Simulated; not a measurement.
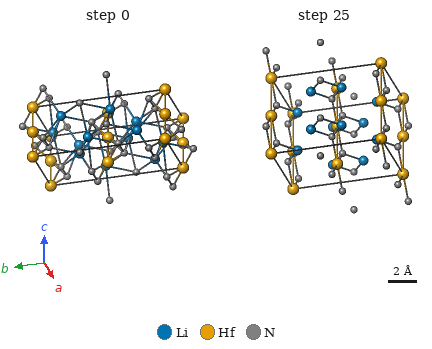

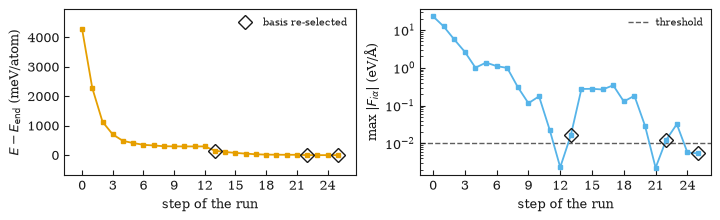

First and last geometry of a relaxation of a crystal of Li$_{2}$HfN$_{2}$ (built on the K2NiP2-63 type type), with the history of the run. Style: ball-and-stick. Shown: the conventional cell (2 times the calculation's cell), from a free direction. Lengths and directions refer to the drawn axes.

Method: DFT, PBEsol, plane waves, PAW. (plane-wave cutoff 420 eV; k-point mesh 6 × 6 × 6; occupations fermi dirac; smearing width 0.03 eV; no spin polarisation; cell and atoms relaxed; force threshold 0.01 eV/Å; at most 120 steps)

**Did the run converge, and what did it change?**

It converged. Over 22 accepted moves (25 points after the start) the energy falls by 4289 meV per atom. The largest force component goes from 23 to 0.0054 eV/Å. Pressure: 186.40 GPa at the start and −0.02 GPa at the end. At 3 points the geometry stayed and the basis and grid were re-selected for the new cell (energy shift of 146 meV per atom at most each time). The largest moves relative to the cell, 1.25 Å, are those of Li atoms. Largest moves by element: Li 1.25 Å, N 0.93 Å. Hf stays in place. The drawn cell changes as follows: a 4.735 → 5.784 Å (+22.2 %), b 10.133 → 8.414 Å (−17.0 %), c 4.104 → 6.284 Å (+53.1 %); the volume changes by +55.3 %. Near-neighbour distances that change, for instance: Li–N 2.479 → 4.579 Å, Li–Li 3.770 → 2.344 Å, N–N 1.602 → 2.749 Å, Li–N 2.586 → 3.681 Å. Among the angles between lasting bonds that change: Li–N–Hf 80.8° → 121.4°, N–Li–N 79.1° → 104.6°, Li–N–Li 100.5° → 75.4°. The space group (tolerance 0.01 Å) goes from Cmcm (No. 63) to Cmmm (No. 65). Cost: 2 min on 4 threads of Arm Neoverse V2 (shared host), peak memory 0.71 GiB.
